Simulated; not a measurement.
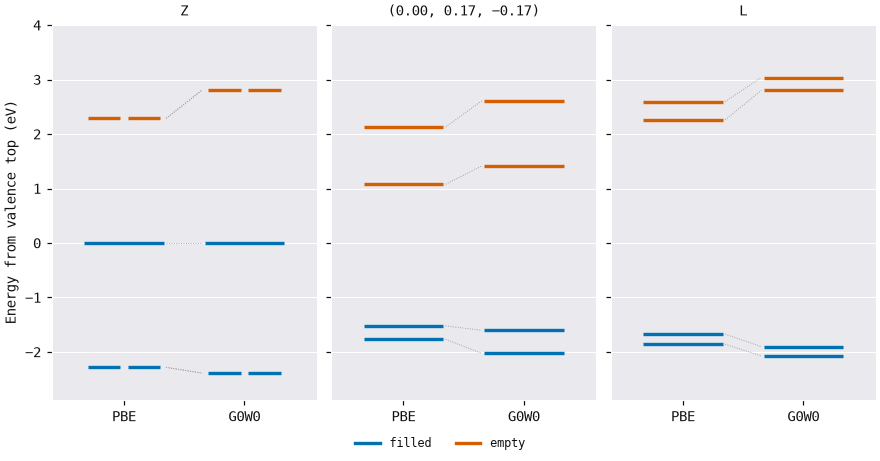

Levels at Z, (0.00, 0.17, −0.17) and L in PBE and in G0W0, each set counted from its own valence top. Degenerate partners of corrected states are drawn at the same energy at named points, and can be missing at the others. In reduced coordinates of the cell that was run, Z is (0.5, 0.5, 0.5) and L is (0.5, 0, 0).

System: WS2, space group R3m, 3 atoms in the primitive cell, relaxed with r2SCAN+rVV10; a = 3.172 Å, c = 18.712 Å (hexagonal axes). Starting point: PBE, built-in PAW set, no spin polarisation, no spin-orbit coupling, 6×6×6 k mesh, 420 eV cutoff, fixed occupations. Many-body step: G0W0 with empty bands 88, screening cutoff 80 eV and frequency treatment contour deformation.

Question: What does G0W0 do to the gap?

Answer: Over the k points that were corrected, the smallest gap goes from 1.08 eV in PBE (Z to (0.00, 0.17, −0.17)) to 1.41 eV in G0W0 (Z to (0.00, 0.17, −0.17)), a change of +0.33 eV (+31 %).

Question: Is the correction a rigid shift of the empty levels?

Answer: Counted from the valence top, the lowest empty level moves by +0.52 eV at Z, +0.33 eV at (0.00, 0.17, −0.17) and +0.54 eV at L; over the 14 points that were corrected the shifts run from +0.33 to +0.54 eV: a spread of 0.21 eV on a mean of 0.45 eV, so one scissor shift doesn't describe this level. Only two empty levels a point were corrected, so a higher one could drop under them. At (0.00, 0.33, 0.33) two empty levels change order: the one that is lowest in PBE moves by +0.49 eV. The top filled level also moves against the valence top, by −0.23 eV at L.

Question: What are the quasiparticle weights at the band edges?

Answer: The quasiparticle weight (renormalisation factor) lies between 0.74 and 0.77 for the top filled and first empty levels.

| k point | PBE direct gap (eV) | G0W0 direct gap (eV) |
| --- | --- | --- |
| Z | 2.29 | 2.81 |
| (0.00, 0.17, −0.17) | 2.60 | 3.02 |
| L | 3.93 | 4.71 |

Spin-orbit coupling is left out, which matters for W. The k mesh is thin for GW. Bands, cutoffs and mesh are finite, so these values aren't at the basis limit.

Run time: the run behind this (3 atoms in its input) took 3.8 min (wall time) on 2 threads of Arm Neoverse V2, with a peak memory of 0.44 GiB. Launch command: `dft run input.yaml --threads 2 --pin off --max-ram 3686MiB --backend cpu --events-out ev --progress --plain --runs-dir out`. The host was shared, and the program was a development build.
